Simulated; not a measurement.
**Al: a failed or faulty run and its cure**

System: Al (P6/mmm, 2 atoms in the cell).
Method of run A: DFT, lda+u, plane waves, PAW.

The structure was built on a prototype by a generator; it need not be a known phase. Text and figures count atoms from 1; the logs count them from 0 in places.

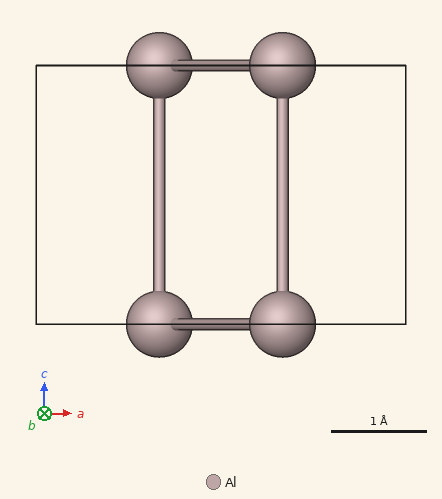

Figure 1. The starting structure (ball-and-stick view of the cell of the calculation, along the b axis; atoms are numbered from 1 in the order of the input). An atom can appear more than once, as a periodic image.

### Input, run A
```yaml
crystal:
  lattice:
    - [4.4916, 0.0, 0.0]
    - [-2.2458, 3.88984, 0.0]
    - [0.0, 0.0, 2.7226]
  atoms:
    - { symbol: Al, position: [0.33333, 0.66667, 0.0] }
    - { symbol: Al, position: [0.66667, 0.33333, 0.0] }
hamiltonian:
  xc: lda+u
  pseudopotentials: { kind: paw }
kpoints:
  mp_grid: { grid: [7, 7, 10] }
scf:
  occupations: { method: fermi_dirac, width: 0.05 }
  max_iter: 80
output:
  forces: true
  stress: true
  eigenvalues: true
relax:
  f_tol: 0.01
  max_steps: 40
  cell: { stress_tol: 0.05 }
```

Command:
```bash
dft run input.yaml --threads 2 --pin off --max-ram 5632MiB --backend cpu --events-out ev --progress --plain --runs-dir out
```

Hardware: 2 threads of Arm Neoverse V2, 112 GiB of memory available, shared host.

### Output (run A)
```
Error: YAML parse error: error: line 10 column 7: hamiltonian.xc: unknown variant `lda+u`, expected one of `lda`, `lda-pw`, `pw92`, `pbe`, `pbesol`, `rpbe`, `revpbe`, `blyp`, `pbe0`, `revpbe0`, `b3lyp`, `b3lyp5`, `hse06`, `wpbeh`, `hiss`, `lc_wpbe`, `cam_b3lyp`, `hf`, `r2scan`, `r2scanh`, `r2scan0`, `r2scan50`
  --> <input>:10:7
   |
 8 |     - { symbol: Al, position: [0.66667, 0.33333, 0.0] }
 9 | hamiltonian:
10 |   xc: lda+u
   |       ^ hamiltonian.xc: unknown variant `lda+u`, expected one of `lda`, `lda-pw`, `pw92`, `pbe`, `pbesol`, `rpbe`, `revpbe`, `blyp`, `pbe0`, `revpbe0`, `b3lyp`, `b3lyp5`, `hse06`, `wpbeh`, `hiss`, `lc_wpbe`, `cam_b3lyp`, `hf`, `r2scan`, `r2scanh`, `r2scan0`, `r2scan50`
11 |   pseudopotentials: { kind: paw }
12 | kpoints:
   |
```

What should be changed in this input?

Answer. This input holds a deliberate fault: an unknown functional (`hamiltonian.xc`). The program refused the input: “YAML parse error: error: line 10 column 7: hamiltonian.xc: unknown variant `lda+u`, expected one of `lda`, `lda-pw`, `pw92`, `pbe`, `pbesol`, `rpbe`, `revpbe`, `blyp`, `pbe0`, `revpbe0`, `b3lyp`, `b3lyp5`, `hse06`, `wpbeh`, `hiss`, `lc_wpbe`, `cam_b3lyp`, `hf`, `r2scan`, `r2scanh`, `r2scan0`, `r2scan50` --> …”

A run of the same system that converges differs from this input as follows (lines with − go, lines with + come):
```diff
-  xc: lda+u
+  xc: pbe
-  max_iter: 80
```

### Output, shortened to warnings, some set-up lines, iterations and results (run B)
```
Warning: the atoms were moved onto the symmetric positions of the space group found under crystal.symmetry.tolerance 1.0e-5 (fractional; no operation is sought that the atoms, as they stand in a round, miss by more than twice it, and no atom is moved by as much as it), and the run uses the moved positions. Before a round's move an operation carried an atom to 4.49e-5 Å from where it should land, …
Basis set: ecut = 420 eV, 939 PW (Γ), exchange–correlation on 64×64×40 points (8 copies of the dense FFT grid, shifted against one another)
Symmetry: 24 space group operations
k-points: 48 of 490
Initial density: superposition of atomic densities (neutral atoms: chi_scale 0, normalization atom), corrected by the library's trained network
[...]
SCF iter   1: F=—  HF=-1074.020344 eV  |F-HF|=—  |Δ(HF+E_count)|=         —  Δρ=2.55e-3  dr2=4.48e-3  ethr=1.77e-3  ⟨swp⟩=5.5  Hψ=3056  notcnv=0
SCF iter   2: F=—  HF=-1074.019783 eV  |F-HF|=—  |Δ(HF+E_count)|=   5.61e-4  Δρ=1.54e-3  dr2=1.71e-3  ethr=7.47e-5  ⟨swp⟩=1.0  Hψ=723  notcnv=0
SCF iter   3: F=—  HF=-1074.019442 eV  |F-HF|=—  |Δ(HF+E_count)|=   3.41e-4  Δρ=7.51e-5  dr2=2.64e-6  ethr=2.85e-5  ⟨swp⟩=2.0  Hψ=464  notcnv=0
SCF iter   4: F=—  HF=-1074.019483 eV  |F-HF|=—  |Δ(HF+E_count)|=   4.09e-5  Δρ=1.35e-5  dr2=9.94e-8  ethr=4.40e-8  ⟨swp⟩=2.4  Hψ=471  notcnv=0
SCF iter   5: F=-1074.019483 eV  HF=-1074.019483 eV  |F-HF|=1.31e-9  |Δ(HF+E_count)|=   1.50e-7  Δρ=1.25e-6  dr2=1.14e-9  ethr=1.66e-9  ⟨swp⟩=2.2  Hψ=463  notcnv=0
[... 16 lines ...]
SCF iter   3: F=—  HF=-1074.028298 eV  |F-HF|=—  |Δ(HF+E_count)|=   2.44e-7  Δρ=1.68e-6  dr2=4.40e-10  ethr=1.21e-10  ⟨swp⟩=2.0  Hψ=484  notcnv=0
SCF iter   4: F=—  HF=-1074.028298 eV  |F-HF|=—  |Δ(HF+E_count)|=   5.58e-9  Δρ=2.48e-7  dr2=3.79e-11  ethr=7.33e-12  ⟨swp⟩=2.0  Hψ=483  notcnv=0
SCF iter   5: F=-1074.028298 eV  HF=-1074.028298 eV  |F-HF|=4.55e-13  |Δ(HF+E_count)|=  1.98e-11  Δρ=2.39e-8  dr2=1.63e-13  ethr=1.00e-12  ⟨swp⟩=5.3  Hψ=1089  notcnv=0
SCF 4 converged in 5 iterations: F = -1074.028298 eV  dr2 = 1.63e-13
relax step   4: F+E_penalty+E_count = -1074.02829805 eV  Δ(F+E_penalty+E_count) = -4.133e-4 eV  max|allowed force component| = 1.388e-17 eV/Å  Δτ_max = 0.0000 Å  P = +0.024 …
basis re-selected at this cell: Δ(F+E_penalty+E_count) = -4.133e-4 eV, ΔP = +0.015 GPa vs the last step (what re-selecting the basis moved, of the pressure what is left beyond the Pulay correction that the steps carried, after the strain that the cell walked since its last selection, with what the …
SCF converged after 5 iterations
Free energy (F): -1074.028298 eV
Harris-Foulkes:  -1074.028298 eV  (|F-HF|=4.55e-13)
Internal energy: -1074.023205 eV  (E = F + TS)
E sigma→0 (E₀):  -1074.025751 eV
Entropy (-TS):   -0.005093 eV (-2.547 meV/atom)
Fermi energy:    3.918480 eV
--- Per-component energies (eV) ---
  E_band       = 1.842293
  E_kinetic    = 41.045087
  E_local      = -11.425939  (includes V_loc(G=0)·N_el)
  E_nonlocal   = 21.961845
  E_hartree    = 6.017027
  E_xc         = -76.788110
  E_vxc        = -54.280249  (∫ρ·V_xc dr)
  E_paw        = -934.838221  (= ΣΔE_a)
  E_vpaw       = -7.492502  (= ΣTr[D̂ρ^β])
  E_aug_tail   = -0.000004  (compensation charges beyond the density's cutoff)
  E_ewald      = -119.994890
  E_smearing   = -0.005093  (= −TS)
  E_closure    = 0.000000  (closes the sum)
  Σ components = -1074.028298   (vs F -1074.028298, Δ=0.00e0)
--- Forces (eV/Å), atoms counted from 1 ---
  atom   1  Al    -0.00000000     0.00000000    -0.00000000
  atom   2  Al     0.00000000     0.00000000     0.00000000
  max |Σ_I F_I| component: 1.85e-17 eV/Å
--- Stress (GPa, compression-positive) ---
        0.035313       0.000000       0.000000
        0.000000       0.035313      -0.000000
        0.000000      -0.000000       0.002061
  P = ⅓ Tr σ = 0.0242 GPa (0.242 kbar)
--- Relaxed structure (3 steps of the walk, 3 accepted, 1 SCFs on fresh bases) ---
  F+E_penalty+E_count = -1074.02829805 eV   max|allowed force component| = 1.388e-17 eV/Å   (the final SCF, on the basis selected at the relaxed cell)
  cell:  # Å, volume = 49.2043 Å³
    - [4.550142002674254, 1.2733117679491767e-32, -1.7439057055853787e-18]
    - [-2.275071001337127, 3.9405385651425053, 8.719528527926872e-19]
    - [-1.0570748715728039e-18, -1.5436452432790298e-33, 2.744242356978249]
  atoms:
    - { symbol: Al, position: [0.33333333333333337, 0.6666666666666667, -5.413419159459832e-35] }
    - { symbol: Al, position: [0.6666666666666667, 0.33333333333333337, 9.62964972193618e-35] }
```

### The two runs side by side

```tsv
quantity	run A	run B
outcome	refused	converged
free energy per atom (eV)	–	−537.0141
gap on the mesh (eV)	–	0.00
pressure (GPa)	–	0.02
volume per atom (Å³)	–	24.60
largest force (eV/Å)	–	0.000
SCF iterations	–	18
irreducible k-points	–	48
```

Notes on run B: Warnings of the run: the structure was made exactly symmetric.
